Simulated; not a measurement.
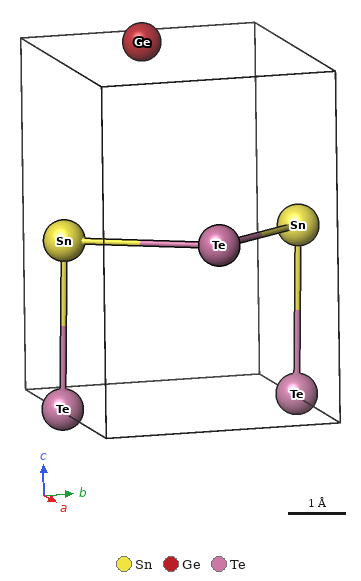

Phonons of a crystal of SnGeTe2 (a generated structure), space group Pm (No. 6), at the zone centre. The picture is a ball-and-stick view of the cell of the calculation, seen slightly off an axis.

Level of theory: DFT PBE, scalar-relativistic, plane waves, PAW.

Input file:
```yaml
crystal:
  lattice:
    - [4.542295131, 0.0, -0.0044052187]
    - [0.0, 4.3738115197, 0.0]
    - [-0.2611788272, 0.0, 6.3162725004]
  atoms:
    - { symbol: Sn, position: [0.5081640939, 0.0, 0.4944835171] }
    - { symbol: Ge, position: [0.0483718567, 0.5, 0.9735477342] }
    - { symbol: Te, position: [0.9817293273, 0.5, 0.5241537334] }
    - { symbol: Te, position: [0.4617347222, 0.0, 0.0078140153] }
basis:
  ecutwfc: 420
kpoints:
  mp_grid: { grid: [8, 8, 6] }
hamiltonian:
  xc: pbe
scf:
  occupations: { method: gaussian, width: 0.01 }
output:
  eigenvalues: true
phonons:
  method: dfpt
  eigenvectors: true
  qmesh: [2, 2, 1]
  temperatures: { t_max: 1000, t_step: 100 }
  qpath:
    path:
      - [0.0, 0.0, 0.0]
      - [0.0, 0.5, 0.0]
      - [0.0, 0.5, 0.5]
      - [0.0, 0.0, 0.5]
      - [0.0, 0.0, 0.0]
      - [-0.5, 0.0, 0.5]
      - [-0.5, 0.5, 0.5]
      - [0.0, 0.5, 0.0]
      - [-0.5, 0.5, 0.0]
      - [-0.5, 0.0, 0.0]
      - [0.0, 0.0, 0.0]
    npoints: 8
```

Command:
```bash
dft run input.yaml --threads 1 --pin off --max-ram 3072MiB --backend cpu --events-out ev --progress --plain --runs-dir out
```

Frequencies are those without the non-analytic (LO–TO) term.

### Give the spectrum at this point.

The calculation's cell holds 4 atoms, so there are 9 optical modes, in 9 levels. The optical modes span 3A″ + 6A′. No level is unstable.

```tsv
level	symmetry	frequency (cm⁻¹)	activity
1	A″	40	infrared- and Raman-active
2	A′	42	infrared- and Raman-active
3	A′	54	infrared- and Raman-active
4	A′	73	infrared- and Raman-active
5	A″	77	infrared- and Raman-active
6	A″	84	infrared- and Raman-active
7	A′	99	infrared- and Raman-active
8	A′	110	infrared- and Raman-active
9	A′	132	infrared- and Raman-active
```

The displacement patterns, 6 of the levels:

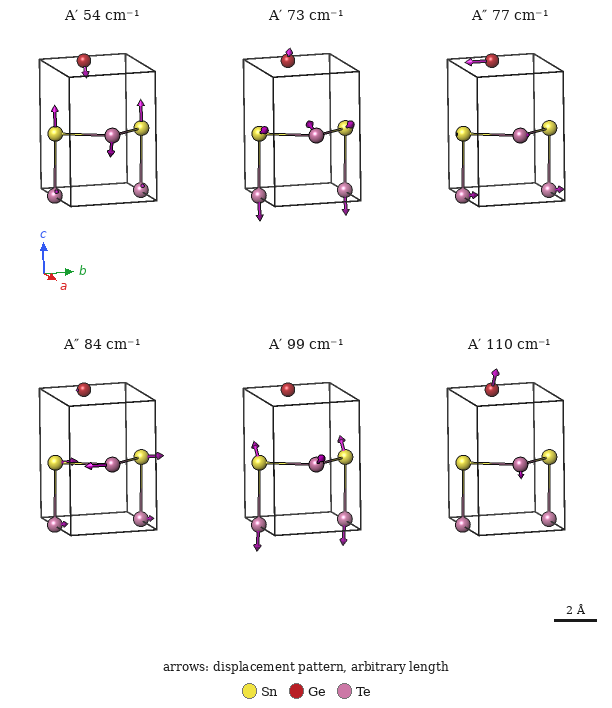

The PBE phonon run behind this needed 23 min of wall time on one thread of Intel Xeon 6975P-C (Granite Rapids), with a peak memory of 1.9 GiB. The host was shared, and the program was a development build.
